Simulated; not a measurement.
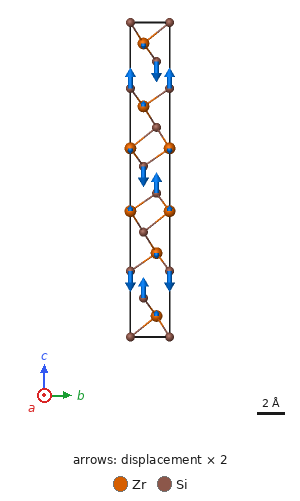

This is a relaxation of crystalline Zr₂Si₃ (built on the tetradymite_166 type) (coarse preliminary run). The starting structure is drawn; blue arrows show the displacements (the part carried along by the change of the cell is left out), magnified 2 times.

A ball-and-stick model of the conventional cell (3 times the calculation's cell), seen along the a axis. Lengths and directions refer to the drawn axes.

Case: tetradymite type (R-3m, No. 166).

All numbers below come from an electronic-structure code, DFT PBE, scalar-relativistic, plane waves, PAW. (plane-wave cutoff 420 eV; k-point mesh 6 × 6 × 6; occupations gaussian; smearing width 0.1 eV; no spin polarisation; cell and atoms relaxed; force threshold 0.04 eV/Å; at most 70 steps)

### Atoms of which element are displaced furthest, and by how much?

Silicon: up to 0.79 Å, against 0.21 Å for zirconium.

### Describe the change and its energy.

The energy falls by 5.706 eV per cell of the calculation in 10 accepted moves (12 points after the start). The largest force component goes from 5.8 to 0.0069 eV/Å. Pressure: 42.47 GPa at the start and 0.01 GPa at the end. At 2 points the geometry stayed and the basis and grid were re-selected for the new cell (energy shift of 24.4 meV per cell of the calculation at most each time). The largest moves relative to the cell, 0.79 Å, are those of Si atoms. Largest moves by element: Si 0.79 Å, Zr 0.21 Å. The volume changes by +14.2 %, with a = b 3.391 → 3.962 Å (+16.8 %), c 23.578 → 19.729 Å (−16.3 %). Near-neighbour distances that change, for instance: Si–Zr 3.895 → 2.922 Å, Zr–Zr 3.391 → 3.962 Å, Si–Si 2.813 → 2.290 Å, Si–Zr 2.377 → 2.852 Å. New near contacts form: Si–Si (2.81 → 2.29 Å), Si–Zr (3.90 → 2.92 Å). Among the angles between lasting bonds that change: Zr–Si–Zr 95.0° → 87.9°, Si–Zr–Si 85.0° → 92.1°, Zr–Si–Zr 85.0° → 92.1°. The space group stays R-3m (No. 166). Cost: 51 s on 1 thread of Arm Neoverse V1, on a shared host, peak memory 0.38 GiB.
